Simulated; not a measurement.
# Be2H3I (built on the sites of a database entry of Sr2H3I): a soft mode frozen in

Which phase does Be2H3I (built on the sites of a database entry of Sr2H3I) fall into along its unstable mode, and how much energy does it gain?

Program: an electronic-structure code. Level of theory: DFT PBEsol, scalar-relativistic, plane waves, PAW. Results are calculated unless marked as measured.

The structure was built from a prototype and need not be the compound's stable phase.

### Step 1. Set-up

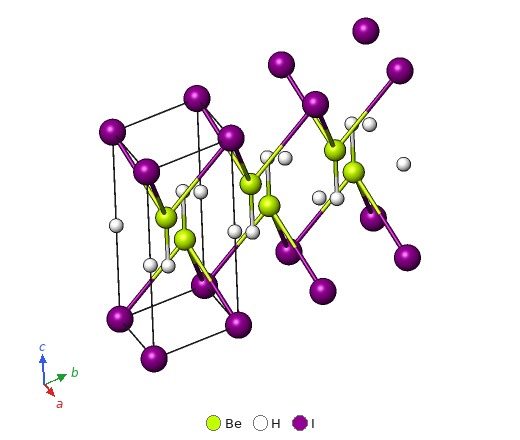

Start, viewed from a free direction; beryllium green, hydrogen white, iodine purple. 1×3×1 cells are drawn. Bonds to atoms that aren't drawn are left out. Some periodic images of atoms are drawn too.

### Step 2. Phonons on a q mesh

The cell comes from relaxations at this level that are not shown. Stability and thermal properties need the whole zone. Linear response on a 3×3×2 q mesh gives force constants as far as a supercell of that size would.

The input, input.yaml:

```yaml
crystal:
  lattice:
    - [3.4536400321, 3.372e-06, 0.0]
    - [-1.7268229363, 2.9909383173, 0.0]
    - [0.0, 0.0, 5.6431505783]
  atoms:
    - { symbol: Be, position: [0.6666666667, 0.3333333333, 0.6240659027] }
    - { symbol: Be, position: [0.3333333333, 0.6666666667, 0.3759340973] }
    - { symbol: H, position: [0.0, 0.0, 0.5] }
    - { symbol: H, position: [0.6666666667, 0.3333333333, 0.3657961977] }
    - { symbol: H, position: [0.3333333333, 0.6666666667, 0.6342038023] }
    - { symbol: I, position: [0.0, 0.0, 0.0] }
kpoints:
  mp_grid: { grid: [12, 12, 6] }
hamiltonian:
  xc: pbesol
scf:
  occupations: { method: methfessel_paxton, width: 0.15 }
output:
  eigenvalues: true
phonons:
  method: dfpt
  qmesh: [3, 3, 2]
  temperatures: { t_max: 1000, t_step: 50 }
  qpath:
    path:
      - [[0.0, 0.0, 0.0], [0.5, 0.0, 0.0], [0.33333333, 0.33333333, 0.0], [0.0, 0.0, 0.0], [0.0, 0.0, 0.5], [0.5, 0.0, 0.5], [0.33333333, 0.33333333, 0.5], [0.0, 0.0, 0.5]]
      - [[0.5, 0.0, 0.5], [0.5, 0.0, 0.0]]
      - [[0.33333333, 0.33333333, 0.5], [0.33333333, 0.33333333, 0.0]]
    npoints: 10
```

The run is started by

```bash
$ dft run input.yaml --threads 4 --pin off --max-ram 7168MiB --backend cpu --events-out ev --progress --plain --runs-dir out
```

Numbers of over 12 decimals in the logs are rounded to 6 here.

The log of the run:

```text
Warning: phonons: the dynamical matrix that this run interpolates holds no multipole term above the dipole-dipole one, and a site of this crystal is no centre of inversion, so its interpolated transverse optical and acoustic branches and sound speeds can stay off near Gamma, and the density of states and the thermodynamics with them. What a run solves at a wave vector of phonons.qpoints, Gamma apart, where the deck admits one, is free of this, and under fd what a larger phonons.supercell samples
Engine: dft, aarch64-unknown-linux-gnu
Pseudopotentials: kind: paw
Pseudopotential: Be, paw, valence charge 2, recommended cutoff 420 eV (normal), Be.paw
Pseudopotential: H, paw, valence charge 1, recommended cutoff 420 eV (normal), H.paw
Pseudopotential: I, paw, valence charge 17, recommended cutoff 420 eV (normal), I.paw
Functional definition: PBEsol
  exchange = pbesol_x
  correlation = pbesol_c
Crystal: 6 atoms, lattice volume = 58.292 Å³
Basis set: ecut = 420 eV, 1123 PW (Γ), exchange–correlation on 48×48×80 points (8 copies of the dense FFT grid, shifted against one another)
Bands: 18, of which v1, the nominal top of the filled ones, is band 12 counted from 1 (11 counted from 0)
Symmetry: 12 space group operations
k-points: 100 of 864
Non-local potential: Be, projectors of the file, l = 0: 2, l = 1: 2, l = 2: 1
Non-local potential: H, projectors of the file, l = 0: 2, l = 1: 1
Non-local potential: I, projectors of the file, l = 0: 2, l = 1: 2, l = 2: 2, l = 3: 2
PAW form: soft (Blöchl's): semilocal exchange-correlation on the pseudo side does not see the compensation charge
PAW frozen core: Be, regenerated for the run's functional, and the local potential with it (the file was generated under x = pbe(κ = 0.804, μ = 0.219515), c = pbe(β = 0.066725))
PAW frozen core: I, regenerated for the run's functional, and the local potential with it (the file was generated under x = pbe(κ = 0.804, μ = 0.219515), c = pbe(β = 0.066725))
PAW one-centre angular grid: Be, 110 points (default); XC on 64 Gauss nodes
PAW one-centre angular grid: H, 110 points (default); XC on 64 Gauss nodes
PAW one-centre angular grid: I, 590 points (default); XC on 64 Gauss nodes
Initial density: superposition of atomic densities (neutral atoms: chi_scale 0, normalization atom), corrected by the library's trained network
Initial wavefunctions: pseudopotential atomic-orbital guess
Functional: x = pbesol(κ = 0.804, μ = 0.123457), c = pbesol(β = 0.046)
SCF iter   1: F=—  HF=-7656.950585 eV  |F-HF|=—  |Δ(HF+E_count)|=         —  Δρ=6.19e-3  dr2=3.58e-2  ethr=1.77e-3  ⟨swp⟩=6.6  Hψ=10405  notcnv=0
preconditioner: auto → Kerker (q_TF=auto, 2.353 Å⁻¹)  [metal: Δε(μ)=0.072 eV  Ē_g=10.128 eV  σ=0.150 eV  W_gap=0.38  n_scr=10 (ndim 8)  ℏωp=18.2 eV  f_vac=0.000  D(μ)=0.95/eV (n_scr^D=2)]
SCF iter   2: F=—  HF=-7656.942805 eV  |F-HF|=—  |Δ(HF+E_count)|=   7.78e-3  S|Δr|=    0.00e0  Δρ=3.13e-3  dr2=1.15e-2  ethr=1.49e-4  ⟨swp⟩=1.0  Hψ=2600  notcnv=0
SCF iter   3: F=—  HF=-7656.939776 eV  |F-HF|=—  |Δ(HF+E_count)|=   3.03e-3  S|Δr|=    0.00e0  Δρ=7.48e-4  dr2=9.20e-4  ethr=4.78e-5  ⟨swp⟩=2.1  Hψ=1949  notcnv=0
SCF iter   4: F=—  HF=-7656.939580 eV  |F-HF|=—  |Δ(HF+E_count)|=   1.96e-4  S|Δr|=    0.00e0  Δρ=3.07e-4  dr2=1.66e-4  ethr=3.83e-6  ⟨swp⟩=2.4  Hψ=2226  notcnv=0
SCF iter   5: F=—  HF=-7656.939541 eV  |F-HF|=—  |Δ(HF+E_count)|=   3.90e-5  S|Δr|=    0.00e0  Δρ=9.53e-5  dr2=7.69e-6  ethr=6.91e-7  ⟨swp⟩=2.0  Hψ=2027  notcnv=0
SCF iter   6: F=—  HF=-7656.939538 eV  |F-HF|=—  |Δ(HF+E_count)|=   2.51e-6  S|Δr|=    0.00e0  Δρ=1.76e-5  dr2=2.52e-7  ethr=3.20e-8  ⟨swp⟩=3.0  Hψ=2786  notcnv=0
SCF iter   7: F=—  HF=-7656.939538 eV  |F-HF|=—  |Δ(HF+E_count)|=   1.14e-7  S|Δr|=    0.00e0  Δρ=3.39e-6  dr2=9.27e-9  ethr=1.05e-9  ⟨swp⟩=2.0  Hψ=2360  notcnv=0
SCF iter   8: F=—  HF=-7656.939538 eV  |F-HF|=—  |Δ(HF+E_count)|=  5.73e-10  S|Δr|=    0.00e0  Δρ=1.06e-6  dr2=1.04e-9  ethr=3.86e-11  ⟨swp⟩=2.2  Hψ=2384  notcnv=0
SCF iter   9: F=—  HF=-7656.939538 eV  |F-HF|=—  |Δ(HF+E_count)|=  3.44e-10  S|Δr|=    0.00e0  Δρ=1.89e-7  dr2=3.61e-11  ethr=4.33e-12  ⟨swp⟩=3.0  Hψ=3094  notcnv=0
SCF iter  10: F=-7656.939538 eV  HF=-7656.939538 eV  |F-HF|=3.64e-12  |Δ(HF+E_count)|=  1.46e-11  S|Δr|=    0.00e0  Δρ=2.14e-8  dr2=2.94e-13  ethr=1.00e-12  ⟨swp⟩=10.1  Hψ=9486  notcnv=0
SCF 1 converged in 10 iterations: F = -7656.939538 eV  dr2 = 2.94e-13
  greatest PAW one-centre occupation: 0.999 electrons in one spin orbital (limit 2), on the I atom at site 5 (counted from 0), in its partial waves of l = 2
Initial density: read from a saved state, or passed on in memory by an earlier SCF of this step, an earlier step, the calling program or the single point that the run made first
iter 1 solved again at ethr=9.50e-7 eV; its pass at ethr=3.10e-3 eV (dr2=2.28e-4 eV) is discarded
SCF iter   1: F=—  HF=-7656.939537 eV  |F-HF|=—  |Δ(HF+E_count)|=         —  Δρ=9.63e-7  dr2=3.06e-10  ethr=9.50e-7  ⟨swp⟩=2.3  Hψ=14137  notcnv=0
eigensolver tolerance schedule: the retry pair's looser diagonalisation over-reported the residual by 744073.06 of it (diagonalisation noise at an unbounded share of the residual, at the tolerance the schedule requests for it); recorded, not acted on — ethr = c·dr2/N_el stays at c = 1.0e-1
preconditioner: auto → Kerker (q_TF=auto, 2.353 Å⁻¹)  [metal: Δε(μ)=0.074 eV  Ē_g=10.097 eV  σ=0.150 eV  W_gap=0.40  n_scr=10 (ndim 8)  ℏωp=18.2 eV  f_vac=0.000  D(μ)=0.97/eV (n_scr^D=2)]
SCF iter   2: F=—  HF=-7656.939538 eV  |F-HF|=—  |Δ(HF+E_count)|=   8.63e-7  S|Δr|=    0.00e0  Δρ=4.04e-7  dr2=4.52e-11  ethr=1.28e-12  ⟨swp⟩=4.2  Hψ=4469  notcnv=0
SCF iter   3: F=—  HF=-7656.939538 eV  |F-HF|=—  |Δ(HF+E_count)|=  9.09e-13  S|Δr|=    0.00e0  Δρ=2.80e-7  dr2=2.30e-11  ethr=1.00e-12  ⟨swp⟩=3.9  Hψ=5739  notcnv=0
SCF iter   4: F=-7656.939538 eV  HF=-7656.939538 eV  |F-HF|=2.73e-12  |Δ(HF+E_count)|=  5.46e-12  S|Δr|=    0.00e0  Δρ=1.38e-7  dr2=6.23e-12  ethr=1.00e-12  ⟨swp⟩=1.0  Hψ=4001  notcnv=0
SCF 2 converged in 4 iterations: F = -7656.939538 eV  dr2 = 6.23e-12
phonons: the bands overlap, so this run is a metal and interpolates without the dipole-dipole term. If the crystal is really an insulator or semiconductor, its LO-TO splitting is missing
NSCF: frozen V_eff on 100 k-points
NSCF: frozen V_eff on 436 k-points
DFPT response loops at q = (0, 0, 0) (fractional): preconditioner auto → Kerker (q_TF=auto, 2.353 Å⁻¹) (partly filled bands, converged f_vac=0.000); β = 1.00, the filter's whole step (`scf.mixing.beta` (0.50) is not read by the response loops under this deck's `scf.mixing.preconditioner`; to damp them name `kerker` or `kerker_dos`, under which they read `scf.mixing.beta`, and type it under 1.00, their step now; both keys bind the ground state too); Broyden in place of MSR1
NSCF: frozen V_eff on 872 k-points
DFPT response loops at q = (0, 0, -0.5) (fractional): mixed as the last ones told, above
NSCF: frozen V_eff on 1728 k-points
DFPT response loops at q = (0, 0.333333, 0) (fractional): mixed as the last ones told, above
NSCF: frozen V_eff on 1728 k-points
DFPT response loops at q = (0, 0.333333, -0.5) (fractional): mixed as the last ones told, above
NSCF: frozen V_eff on 1728 k-points
DFPT response loops at q = (0.333333, 0.333333, 0) (fractional): mixed as the last ones told, above
NSCF: frozen V_eff on 1728 k-points
DFPT response loops at q = (0.333333, 0.333333, -0.5) (fractional): mixed as the last ones told, above
SCF converged after 10 iterations
Stability not checked: this state was not tested for a lower state beside it, because cold or Methfessel-Paxton smearing, or corrected tetrahedra, fill the levels in a way that the test cannot read (fill_not_monotonic; see scf.lower_state_search)
Free energy (F): -7656.939538 eV
Harris-Foulkes:  -7656.939538 eV  (|F-HF|=3.64e-12)
Internal energy: -7656.940377 eV  (E = F + TS)
E sigma→0 (E₀):  -7656.939748 eV
Entropy (-TS):   0.000839 eV (0.140 meV/atom)
Fermi energy:    8.876573 eV
--- Per-component energies (eV) ---
  E_band       = -336.062137
  E_kinetic    = 266.844493
  E_local      = -2069.480822  (includes V_loc(G=0)·N_el)
  E_nonlocal   = -77.574200
  E_hartree    = 1083.506737
  E_xc         = -192.003794
  E_vxc        = -203.603411  (∫ρ·V_xc dr)
  E_paw        = -4850.871984  (= ΣΔE_a)
  E_vpaw       = -419.258513  (= ΣTr[D̂ρ^β])
  E_aug_tail   = -0.003148  (compensation charges beyond the density's cutoff)
  E_ewald      = -1817.788864
  E_core_change = 0.431205  (= ΣΔE_core)
  E_smearing   = 0.000839  (= −TS)
  E_closure    = 0.000000  (closes the sum)
  Σ components = -7656.939538   (vs F -7656.939538, Δ=0.00e0)
--- Band table (eV; the first three rows and the last of 100) ---
  k-point 0: bands = [... 8 lower, 8.0825, 8.2459, 8.2459, 9.6901, 11.3781, 11.3781, 11.9021, 14.5185, ... 2 higher]
  k-point 1: bands = [... 8 lower, 7.4516, 8.2604, 8.2604, 9.7139, 11.4340, 11.4340, 12.1908, 14.2471, ... 2 higher]
  k-point 2: bands = [... 8 lower, 6.0463, 8.2900, 8.2900, 9.7600, 11.5656, 11.5656, 12.5979, 13.7675, ... 2 higher]
  k-point 99: bands = [... 8 lower, 1.8778, 3.2137, 3.2137, 7.4546, 10.4579, 10.4579, 12.1353, 13.6395, ... 2 higher]
--- Phonons (Γ-DFPT): 8 representative perturbations + reference (Σ response iterations 26) ---
  ASR residual: 3.995e-5 → 0.000e0 eV/Å²; symmetrization residual: 2.145e-6 eV/Å²
  ASR residual per site (eV/Å²): 4.00e-5 4.00e-5 3.65e-6 3.79e-6 3.79e-6 5.83e-6
  Γ frequencies (cm⁻¹): -1040.42 -1040.42 -338.99 -338.99 -99.72 -99.72 -15.71 0.00 0.00 0.00 477.72 639.96 677.20 677.20 783.03 783.03 1563.89 1569.23
--- Phonons (arbitrary-q DFPT): 6 irreducible q on the 3×3×2 mesh ---
  q = [0.0000, 0.0000, 0.0000] (star 1, of the zone-centre solve; hermiticity 4.88e-7, symmetrization 6.81e-8): -1040.42 -1040.42 -338.99 -338.99 -99.72 -99.72 -15.71 -0.00 -0.00 0.00 477.72 639.96 677.20 677.20 783.03 783.03 1563.89 1569.23
  q = [0.0000, 0.0000, -0.5000] (star 1, 8 solved perturbations in 2144 linear systems a pass and spin channel, the states on 436 of 864 k-point pairs; hermiticity 2.80e-7, symmetrization 1.47e-8): -1038.47 -1038.47 -347.25 -347.25 -71.47 -71.47 -16.51 -16.51 60.03 260.42 374.46 648.30 648.30 729.87 799.96 799.96 1557.71 1601.88
  q = [0.0000, 0.3333, 0.0000] (star 6, 12 solved perturbations in 8784 linear systems a pass and spin channel, the states on 864 of 864 k-point pairs; hermiticity 3.26e-7, symmetrization 3.72e-8): -973.29 -662.48 -406.94 -321.10 -286.29 -100.96 -79.12 58.23 65.23 153.53 239.16 375.21 511.27 708.06 873.39 895.99 1561.21 1561.67
  q = [0.0000, 0.3333, -0.5000] (star 6, 12 solved perturbations in 8784 linear systems a pass and spin channel, the states on 864 of 864 k-point pairs; hermiticity 2.71e-7, symmetrization 1.34e-7): -996.11 -639.91 -421.67 -320.13 -275.23 -255.58 -71.72 48.32 131.13 140.25 236.11 322.50 515.73 743.79 877.23 912.51 1559.43 1573.23
  q = [0.3333, 0.3333, 0.0000] (star 2, 8 solved perturbations in 4104 linear systems a pass and spin channel, the states on 864 of 864 k-point pairs; hermiticity 2.68e-7, symmetrization 1.78e-8): -940.88 -940.88 -371.99 -321.82 -225.39 -225.39 -65.44 60.58 60.58 142.81 171.62 171.62 696.63 801.89 845.61 845.61 1549.91 1549.91
  q = [0.3333, 0.3333, -0.5000] (star 2, 8 solved perturbations in 4104 linear systems a pass and spin channel, the states on 864 of 864 k-point pairs; hermiticity 2.84e-7, symmetrization 2.45e-8): -847.12 -847.12 -338.94 -336.77 -199.52 -199.52 -42.78 90.72 90.72 143.31 143.31 303.42 669.38 847.09 856.81 856.81 1560.24 1560.24
  sum rule: each row above includes the acoustic sum rule's correction from the zone centre's row sums; it moved no ω² by more than (1.10 cm⁻¹)²
  mesh force constants: q→R imaginary residual 0.00e0; ASR residual 3.995e-5 → 0.000e0 eV/Å²; symmetrization residual 7.994e-15 eV/Å²
  interpolated dispersion: 93 rows × 18 modes
  density of states and harmonic sums: on the 21×21×12 q-mesh, interpolated from the force constants of a 3×3×2 supercell (no non-analytic term)
  largest difference from the sums on the solved wave vectors: F 4.52e-2 eV, S 6.02e-5 and C_V 1.45e-5 eV/K
  zero-point energy: 0.439286 eV/cell   skipped modes (ω ≤ 0): 3675, of them read as no rigid motion or as one in doubt: 3672 (7.051e0 modes/cell left out, lowest -1040.42 cm⁻¹)   left out of the sums: 3.92e-1 of the cell's modes: C_V's classical limit lies that fraction below 3 k_B per atom; for a crystal, a wire or a layer, F and S can be off by more, and a phonons.interpolated_qmesh denser along its periods is the remedy for the sampling
```

The job ended after 11 min (4 threads of Arm Neoverse V1, shared host; peak memory 2.2 GiB).

Reading the cycles: dr2 is the Hartree energy of the density residual (eV), the measure of convergence; HF is the Harris–Foulkes estimate of the energy, which meets the free energy F at convergence.

This step gave:

```
volume per atom                                         : 9.715 Å³
gap on the k-mesh                                       : 0 eV
sum-rule residual before enforcement                    : 4.00e-5 eV/Å²
lowest frequency on the path                            : -1040 cm⁻¹
point group                                             : -3m
highest frequency on the path or at a solved wavevector : 1602 cm⁻¹
highest optical mode at the zone centre (no LO-TO term) : 1569 cm⁻¹
lowest optical zone-centre mode                         : -1040 cm⁻¹
lowest mode on the q mesh (acoustic modes at Γ apart)   : -1040 cm⁻¹
```

Frequencies (cm⁻¹) solved at each irreducible wavevector; negative means imaginary. Frequencies by wavevector, by row:

```
q in reciprocal lattice units  star  mode 1  mode 2  mode 3  mode 4  mode 16  mode 17  mode 18
                        0 0 0     1   -1040   -1040    -339    -339      783     1564     1569
                     0 0 -0.5     1   -1038   -1038  -347.2  -347.2      800     1558     1602
                   0 0.3333 0     6  -973.3  -662.5  -406.9  -321.1      896     1561     1562
                0 0.3333 -0.5     6  -996.1  -639.9  -421.7  -320.1    912.5     1559     1573
              0.3333 0.3333 0     2  -940.9  -940.9    -372  -321.8    845.6     1550     1550
           0.3333 0.3333 -0.5     2  -847.1  -847.1  -338.9  -336.8    856.8     1560     1560
```

Interpolated from a 3×3×2 q mesh. Phonon branches along the path, in cm⁻¹:

```
    point  branch 1  branch 2  branch 3  branch 4  branch 15  branch 16  branch 17  branch 18
        Γ     -1040     -1040      -339      -339        783        783       1564       1569
        M      -977      -685      -492      -326        884        904       1555       1557
        K      -941      -941      -372      -322        846        846       1550       1550
        Γ     -1040     -1040      -339      -339        783        783       1564       1569
        A     -1038     -1038      -347      -347        800        800       1558       1602
        L      -988      -631      -505      -315        894        930       1551       1572
        H      -847      -847      -339      -337        857        857       1560       1560
        A     -1038     -1038      -347      -347        800        800       1558       1602
jump to L      -988      -631      -505      -315        894        930       1551       1572
        M      -977      -685      -492      -326        884        904       1555       1557
jump to H      -847      -847      -339      -337        857        857       1560       1560
        K      -941      -941      -372      -322        846        846       1550       1550
```

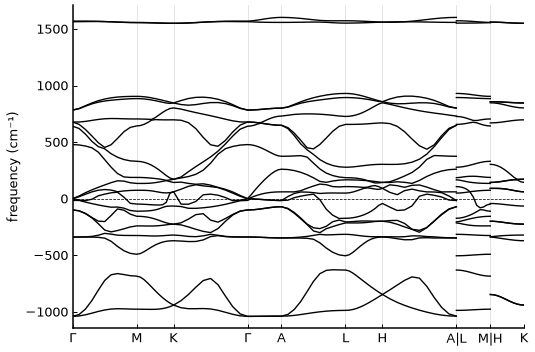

Phonon branches along the path.

Symmetry leaves 6 wavevectors to solve. The lowest mode among them, the acoustic zeros apart, lies at Γ and is imaginary, 1040.4i cm⁻¹, so the energy falls along it.

### Step 3. The mode frozen in, largest atomic shift 0 Å

The mode followed lies at Γ with frequency 1040.4i cm⁻¹ and is 2-fold degenerate, the softest among the wavevectors solved. At small amplitude the distorted cell has space group no. 8 by a symmetry search on the positions. The undistorted cell that holds it gives the zero of energy on the same k mesh.

input.yaml, the sections that differ from step 2:

```yaml
output:
  forces: true
  stress: true
  eigenvalues: true
# crystal, kpoints, hamiltonian, scf: as in step 2
# phonons: removed
```

The log of the run:

```text
[...]
Crystal: 6 atoms, lattice volume = 58.292 Å³
Basis set: ecut = 420 eV, 1123 PW (Γ), exchange–correlation on 48×48×80 points (8 copies of the dense FFT grid, shifted against one another)
Bands: 18, of which v1, the nominal top of the filled ones, is band 12 counted from 1 (11 counted from 0)
Symmetry: 12 space group operations
[...]
k-points: 100 of 864
[...]
k-point 0: bands = [... 8 lower, 8.0825, 8.2459, 8.2459, 9.6902, 11.3781, 11.3781, 11.9021, 14.5185, ... 2 higher]
  k-point 1: bands = [... 8 lower, 7.4517, 8.2604, 8.2604, 9.7139, 11.4340, 11.4340, 12.1908, 14.2471, ... 2 higher]
  k-point 2: bands = [... 8 lower, 6.0463, 8.2900, 8.2900, 9.7600, 11.5656, 11.5656, 12.5979, 13.7675, ... 2 higher]
  k-point 99: bands = [... 8 lower, 1.8778, 3.2137, 3.2137, 7.4546, 10.4579, 10.4579, 12.1353, 13.6395, ... 2 higher]
[key lines of the parts left out:]
SCF converged after 7 iterations
Free energy (F): -7656.939538 eV
Fermi energy:    8.876574 eV
P = ⅓ Tr σ = -0.0003 GPa (-0.003 kbar)
```

Elapsed: 1.6 s, on 4 threads; peak memory 0.39 GiB.

This step gave:

```yaml
pressure: -2.52e-4 GPa
energy_from_the_undistorted_cell: 0 meV/atom
```

The run ends at a pressure of 0.00 GPa.

### Step 4. The mode frozen in, largest atomic shift 0.6 Å

The atoms are moved along the unstable eigenvector, the largest shift by 0.6 Å, with the cell fixed.

input.yaml, the sections that differ from step 3:

```yaml
crystal:
  lattice:
    - [3.4536400321, 3.372e-06, 0.0]
    - [-1.7268229363, 2.9909383173, 0.0]
    - [0.0, 0.0, 5.6431505783]
  atoms:
    - { symbol: Be, position: [0.6946078057, 0.3473039028, 0.6240659027] }
    - { symbol: Be, position: [0.3612744724, 0.6806372362, 0.3759340973] }
    - { symbol: H, position: [-0.2006058294, -0.1003029147, 0.5] }
    - { symbol: H, position: [0.5230963524, 0.2615481762, 0.3657961977] }
    - { symbol: H, position: [0.1897630191, 0.5948815096, 0.6342038023] }
    - { symbol: I, position: [-9.43457e-05, -4.71729e-05, 0.0] }
# kpoints, hamiltonian, scf, output: as in step 3
```

The log of the run:

```text
[...]
Crystal: 6 atoms, lattice volume = 58.292 Å³
Basis set: ecut = 420 eV, 1123 PW (Γ), exchange–correlation on 48×48×80 points (8 copies of the dense FFT grid, shifted against one another)
Bands: 18, of which v1, the nominal top of the filled ones, is band 12 counted from 1 (11 counted from 0)
Symmetry: 2 space group operations
[...]
k-points: 242 of 864 (time reversal used)
[...]
k-point 0: bands = [... 8 lower, 7.4036, 7.7092, 8.1312, 9.2687, 11.2589, 11.9857, 12.4537, 14.3185, ... 2 higher]
  k-point 1: bands = [... 8 lower, 6.9911, 7.7675, 8.1437, 9.1185, 11.3148, 11.3583, 13.2962, 14.1548, ... 2 higher]
  k-point 2: bands = [... 8 lower, 5.8236, 7.9326, 8.1691, 8.8476, 10.9554, 11.4457, 13.7765, 13.8125, ... 2 higher]
  k-point 241: bands = [... 8 lower, 1.4423, 5.7685, 6.4066, 7.5005, 8.9119, 8.9857, 11.6183, 11.7652, ... 2 higher]
[key lines of the parts left out:]
SCF converged after 7 iterations
Free energy (F): -7657.859266 eV
Fermi energy:    8.548771 eV
P = ⅓ Tr σ = 2.8027 GPa (28.027 kbar)
```

Elapsed: 6.2 s, on 4 threads; peak memory 0.55 GiB; 24 s of CPU time.

This step gave:

| Quantity | Value |
| --- | --- |
| pressure | 2.803 GPa |
| energy from the undistorted cell | -153.3 meV/atom |

The energy, extrapolated to zero smearing, is -153.26 meV/atom against the undistorted cell.

The run ends at a pressure of 2.80 GPa, with forces up to 1.1 eV/Å.

[end of part 1 of 4]

[Logs are printed without paths, hosts, clocks, repeated set-up lines and the standing remarks that a program may print on its own settings, such as how far it seeks lower states.]

[Hosts, paths, dates, database ids (printed as entryN), source tags and the programs' standing remarks are cut or masked in the printed files.]
